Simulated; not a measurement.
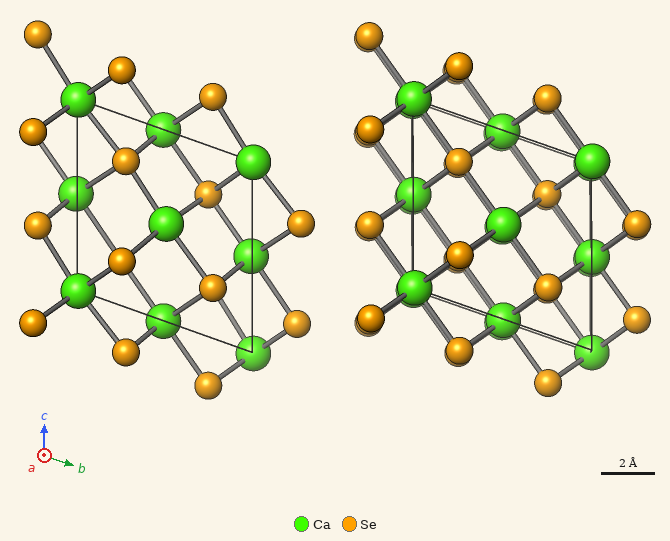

Two geometries of solid CaSe (built on the rocksalt type), drawn at one scale. One is the start of a relaxation, the other its converged end. A ball-and-stick model of the cell of the calculation, reduced to other axes, seen along the a axis. Lengths and directions refer to the drawn axes.

Method: DFT, PBEsol, plane waves, PAW. (plane-wave cutoff 420 eV; k-point mesh 6 × 6 × 6; occupations fermi dirac; smearing width 0.05 eV; no spin polarisation; cell and atoms relaxed; force threshold 0.01 eV/Å; at most 120 steps)

Q: Which geometry has the lower energy?

A: The right one is the relaxed one. Case: shaken. The largest move relative to the cell is that of a Se atom, 0.18 Å along [−2 −2 −1]. By element the largest moves are Se 0.18 Å, Ca 0.10 Å. Cell: a 4.134 → 4.150 Å (+0.4 %), b 7.071 → 7.187 Å (+1.6 %), c 7.275 → 7.187 Å (−1.2 %), α 109.6° → 109.5°, β 92.3° → 90.0°, γ 90.5° → 90.0°. Volume +1.0 %. Some distances before and after: Ca–Se 2.642 → 2.934 Å, Ca–Se 2.683 → 2.934 Å, Ca–Se 3.111 → 2.934 Å, Ca–Se 2.767 → 2.934 Å. Bond angles that change, for instance: Se–Ca–Se 170.9° → 180.0°, Ca–Se–Ca 171.0° → 180.0°, Ca–Se–Ca 171.9° → 180.0°. The space group (tolerance 0.01 Å) goes from P1 (No. 1) to Fm-3m (No. 225). After 3 accepted moves (4 points after the start) the energy has fallen by 62.7 meV per atom. Largest force component: 1.3 eV/Å at the start, 0.00015 eV/Å at the end. The pressure goes from 1.68 to −0.01 GPa. At 1 point the geometry stayed and the basis and grid were re-selected for the new cell (energy shift of less than 0.05 meV per atom at most each time). The run took 3.2 min on 2 threads of AMD EPYC 7R43 64-Core Processor (Zen 3) (shared host), peak memory 1.2 GiB.
